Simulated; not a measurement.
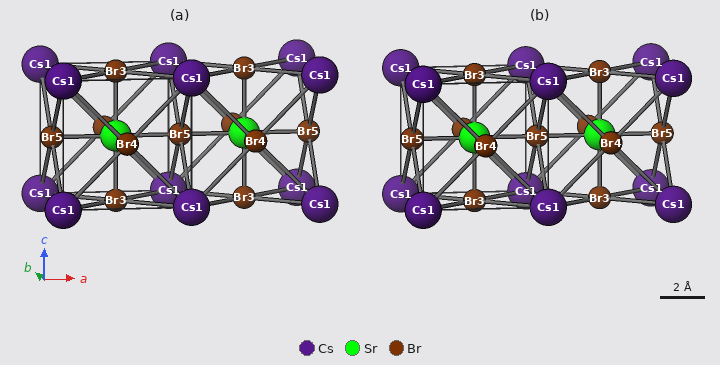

Left: crystalline CsSrBr3 (built on the cubic perovskite type) at its r2SCAN-relaxed geometry. Right: the same structure after one change, at the same scale. The picture is a ball-and-stick view of the cell of the calculation, repeated 2 × 1 × 1 with one cell outlined, seen slightly off an axis.

All numbers below come from DFT, HSE06, plane waves, PAW. Settings: plane-wave cutoff 420 eV; k-point mesh 4 × 4 × 4; occupations fixed; no spin polarisation.

What was changed?

All lengths are scaled by −2.5 % (volume −7.3 %). The atoms were relaxed with r2SCAN under that strain, and this is a single point on that geometry.

And its effect?

Energy change: +20.5 meV per atom. The pressure goes from 0.3 to 2.0 GPa. All forces vanish by symmetry. The band gap goes from 5.38 to 5.56 eV. Near-neighbour distances before and after: Br–Cs 4.217 → 4.112 Å, Br–Sr 2.982 → 2.908 Å. The space group stays Pm-3m (No. 221).

Timing: of two timed runs behind this (HSE06 single point; inputs of 5 atoms), the shorter needed 53 s of wall time and the longer 57 s, on 4 threads of Arm Neoverse V2. The hosts were shared, so the times are rough. The program was a development build.
